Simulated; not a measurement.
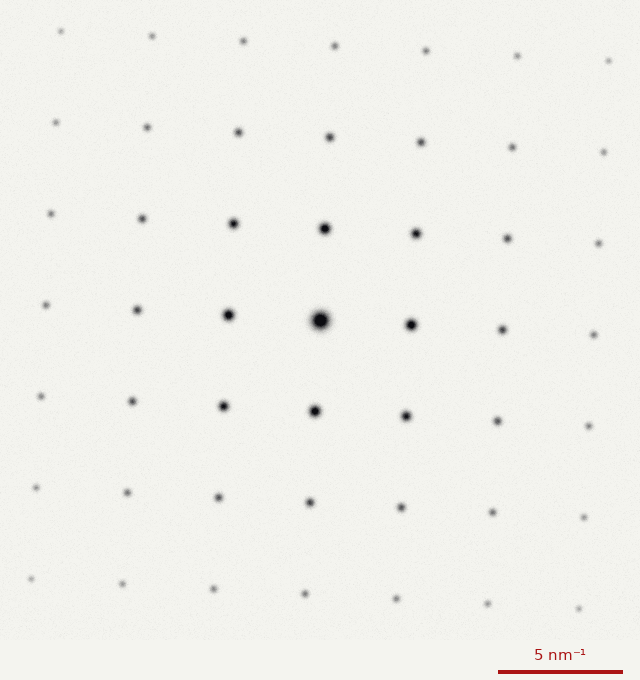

Simulated selected-area electron diffraction pattern (120 kV, kinematic approximation, thin crystal, B = 1 Å² for all atoms).

Candidate phases (model or computed cells):
A. Co, space group Fm-3m (No. 225), a = 3.509 Å
B. La, space group Pm-3n (No. 223), a = 6.46 Å
C. Nb, space group Pm-3m (No. 221), a = 2.708 Å
D. Nb, space group Fd-3m (No. 227), a = 5.85 Å

> Which candidate gives this pattern, and along which zone?

Candidate C (Nb), along [001] or an equivalent direction. The spots form a square net with both shortest vectors at d = 2.71 Å, 90.0° apart. They index as 1 0 0 and 0 1 0; no zone of the other candidates with indices up to 3 has this net.

Timing: 4 timed runs behind this took 6.7 to 18 s of wall time each, on 2 to 4 threads of various Arm Neoverse and Intel Xeon processors (where recorded). Some hosts were shared with other jobs. The program was a development build.
